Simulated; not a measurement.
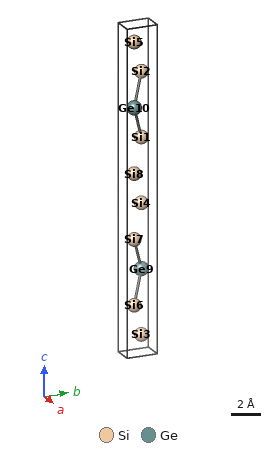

This is the input geometry for a relaxation of a crystal of Si4Ge (a generated structure, set up in P6_3/mmc) (coarse preliminary run). A ball-and-stick model of the cell of the calculation, seen slightly off an axis.

The calculation used DFT PBE, scalar-relativistic, plane waves, PAW.

The input:
```yaml
crystal:
  lattice:
    - [2.8328916, 0.0, 0.0]
    - [-1.4164458, 2.45335609, 0.0]
    - [0.0, 0.0, 23.04098943]
  atoms:
    - { symbol: Si, position: [0.33333333, 0.66666667, 0.65] }
    - { symbol: Si, position: [0.33333333, 0.66666667, 0.85] }
    - { symbol: Si, position: [0.33333333, 0.66666667, 0.05] }
    - { symbol: Si, position: [0.33333333, 0.66666667, 0.45] }
    - { symbol: Si, position: [0.66666667, 0.33333333, 0.95] }
    - { symbol: Si, position: [0.66666667, 0.33333333, 0.15] }
    - { symbol: Si, position: [0.66666667, 0.33333333, 0.35] }
    - { symbol: Si, position: [0.66666667, 0.33333333, 0.55] }
    - { symbol: Ge, position: [0.33333333, 0.66666667, 0.25] }
    - { symbol: Ge, position: [0.66666667, 0.33333333, 0.75] }
basis:
  ecutwfc: 420
kpoints:
  mp_grid: { grid: [6, 6, 1] }
hamiltonian:
  xc: pbe
scf:
  occupations: { method: gaussian, width: 0.1 }
  lower_state_search: "off"
output:
  forces: true
  stress: true
  eigenvalues: true
relax:
  adjacent_minimum: "off"
  f_tol: 0.04
  max_steps: 70
  cell: { stress_tol: 0.4 }
```

Command:
```bash
dft run input.yaml --threads 1 --pin off --max-ram 2560MiB --backend cpu --events-out ev --progress --plain --runs-dir out
```

Where does the relaxation end?

Answer. The largest moves relative to the cell, 0.16 Å, are those of Si1, Si2, Si6 and Si7. Si1 goes along −c. Ge stays in place. Cell: a = b 2.833 → 2.863 Å (+1.1 %), c 23.041 → 21.918 Å (−4.9 %). Volume −2.8 %. Some distances before and after: Si1–Ge10 2.826 → 2.875 Å, Ge10–Ge10 2.833 → 2.863 Å. The space group stays P6_3/mmc (No. 194). The energy falls by 70.9 meV per atom in 4 accepted moves (5 points after the start). Largest force component: 0.55 eV/Å at the start, 0.037 eV/Å at the end. Pressure: −2.12 GPa at the start and 0.08 GPa at the end. At 1 point the geometry stayed and the basis and grid were re-selected for the new cell (energy shift of less than 0.05 meV per atom at most each time).

History of the run:

```csv
step,"E − E(0), meV/atom","largest force component, eV/Å","pressure, GPa","volume, Å³/atom",note
0,0.00,0.5502,-2.12,16.014,
1,-61.56,0.4418,-1.00,15.713,
2,-67.41,0.2227,0.39,15.491,
3,-70.68,0.0559,0.33,15.508,
4,-70.95,0.0367,0.08,15.564,
5,-70.90,0.0368,0.08,15.564,"same geometry, new basis"
```

The structure at the end:

```
CELL_PARAMETERS angstrom
2.86350 0.00000 0.00000
-1.43175 2.47986 0.00000
0.00000 0.00000 21.91776
ATOMIC_POSITIONS crystal
Si 0.33333 0.66667 0.64271
Si 0.33333 0.66667 0.85729
Si 0.33333 0.66667 0.04835
Si 0.33333 0.66667 0.45165
Si 0.66667 0.33333 0.95165
Si 0.66667 0.33333 0.14271
Si 0.66667 0.33333 0.35729
Si 0.66667 0.33333 0.54835
Ge 0.33333 0.66667 0.25000
Ge 0.66667 0.33333 0.75000
```

The end point in the same view:

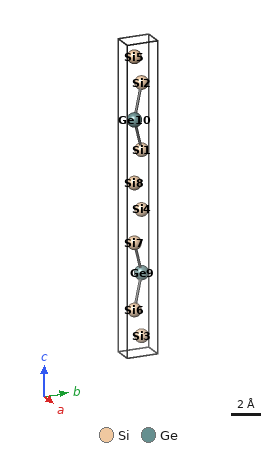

Limits of the set-up: the k-point mesh may be coarse for a cell with partly filled bands.

Timing: the PBE cell relaxation behind this (10 atoms in its input) took 23 s (wall time) on one thread of Arm Neoverse V1, with a peak memory of 0.4 GiB. The host was shared with other jobs. The program was a development build.
